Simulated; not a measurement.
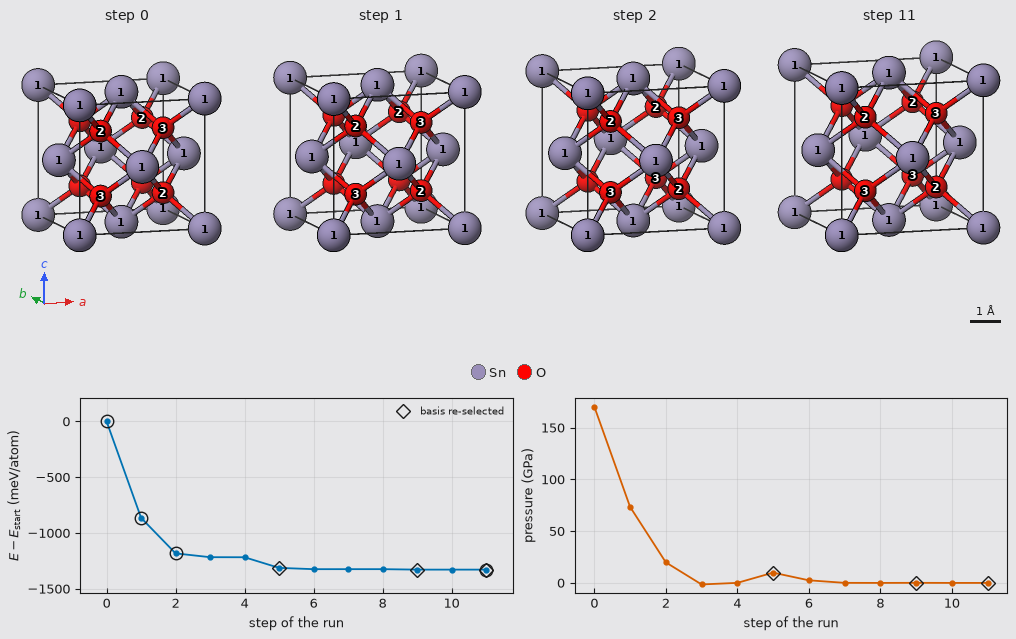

Frames of a relaxation of solid SnO2 (built on the cubic fluorite host type), marked on the history of the run. A ball-and-stick model of the conventional cell (4 times the calculation's cell), seen slightly off an axis. Lengths and directions refer to the drawn axes.

The calculation used DFT, PBE, plane waves, PAW. (plane-wave cutoff 420 eV; k-point mesh 8 × 8 × 8; occupations fermi dirac; smearing width 0.02 eV; no spin polarisation; cell and atoms relaxed; force threshold 0.005 eV/Å)

> Describe the path.

The energy falls by 1328 meV per atom in 8 accepted moves (11 points after the start). All forces vanish by symmetry, so only the cell relaxes. Pressure: 170.39 GPa at the start and 0.00 GPa at the end. The SCF was repeated 3 times at an unchanged geometry on a basis and grid sized afresh for the cell, which shifted the energy by 95.2 meV per atom at most. No atom moves by more than 0.005 Å relative to the cell. Cell: a = b = c 4.538 → 5.144 Å (+13.4 %). Volume +45.7 %. Some distances before and after: Sn1–O2 1.965 → 2.228 Å. The space group stays Fm-3m (No. 225). The run took 7.3 s on 2 threads of AMD EPYC 7R13 Processor (Zen 3), on a shared host, peak memory 0.34 GiB. Energy changes below include the shifts from bases selected anew. From step 0 to 1: volume +15.3 %, energy −864 meV per atom. From step 1 to 2: volume +13.1 %, energy −318 meV per atom. From step 2 to 11: volume +11.6 %, energy −145 meV per atom.

| step | E − E(0), meV/atom | pressure, GPa | volume, Å³/atom | note |
| --- | --- | --- | --- | --- |
| 0 | 0.00 | 170.39 | 7.788 |  |
| 1 | -863.81 | 73.52 | 8.984 |  |
| 2 | -1182.24 | 19.86 | 10.163 |  |
| 3 | -1216.30 | -1.48 | 10.869 |  |
| 4 | -1216.89 | 0.04 | 10.812 |  |
| 5 | -1312.07 | 9.91 | 10.812 | same geometry, new basis |
| 6 | -1323.71 | 2.52 | 11.194 |  |
| 7 | -1323.63 | 0.06 | 11.337 |  |
| 8 | -1323.60 | 0.00 | 11.340 |  |
| 9 | -1327.76 | 0.08 | 11.340 | same geometry, new basis |
| 10 | -1327.73 | 0.00 | 11.345 |  |
| 11 | -1327.73 | 0.00 | 11.345 | same geometry, new basis |
